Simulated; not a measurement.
```
CELL_PARAMETERS angstrom
6.35900 0.00000 0.00000
-3.17950 5.50706 0.00000
0.00000 0.00000 3.69424
ATOMIC_POSITIONS crystal
Zr 0.66667 0.33333 0.00000
Se 0.49051 0.50949 0.50000
Se 0.49051 0.98101 0.50000
Se 0.01899 0.50949 0.50000
```

Space group P-6m2; a structure generated by program, which may or may not match a known phase.

All numbers below come from DFT PBE, scalar-relativistic, plane waves, PAW.

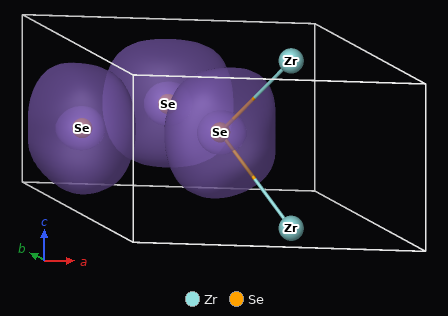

ZrSe3. Isosurface of the electron localisation function at 0.6 (purple), seen slightly off an axis. Core shells and regions of very low density are left out. Sticks mark near contacts.

### Where are the electrons localised?

At this value the surface marks out three regions wrapped around Se (the valence shell of each), counted in one cell of 4 atoms. Regions shared between cells count once. Along the contacts the grid gives the following. Zr–Se (2.68 Å): the ELF is about 0.45 at the midpoint.

### What Bader charges does the calculation give?

Electrons move from Zr towards Se. Bader charges: Zr +1.81 and Se −0.60 e.

The PBE single point behind this (4 atoms in its input) took 3 min (wall time) on one thread of AMD EPYC 7R43 (Zen 3), with a peak memory of 0.97 GiB. Command: `dft run input.yaml --threads 1 --pin off --max-ram 2560MiB --backend cpu --events-out ev --progress --plain --runs-dir out`. The host was shared, and the program was a development build.
